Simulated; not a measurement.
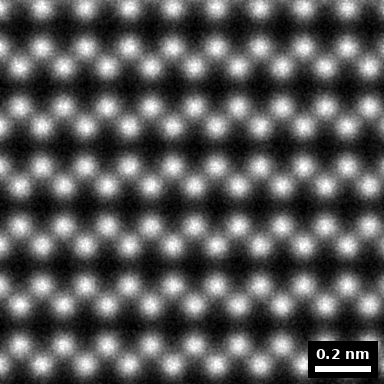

iDPC-like image of a crystal. Simulated as the projected potential of neutral atoms (B = 0.5 Å²) blurred by a 0.50 Å probe, the thin-sample limit of integrated differential phase contrast. Shot noise was added.

Give the net of the columns and its spacings.

The pattern repeats on a centred rectangular net of 1.6 × 4.3 Å.

Which plane group does this projection have?

c2mm: perpendicular mirror lines on a centred net, with further twofold points between them.

How many columns does the smallest repeating cell hold, and how many levels of brightness?

2 columns in the primitive cell of 3.5 Å², all of one brightness.

The crystal is Ni (P6_3/mmc, No. 194) seen along [201]. Structure used: the geometry relaxed with the program, DFT, RPBE, plane waves (420 eV) with PAW, scalar-relativistic; the starting structure was generated, so it need not be a known form of this composition.

Run time: the RPBE relaxation behind this (2 atoms in its input) took 7.7 s on 2 threads of Arm Neoverse V2. The host was shared, and the program was a development build.
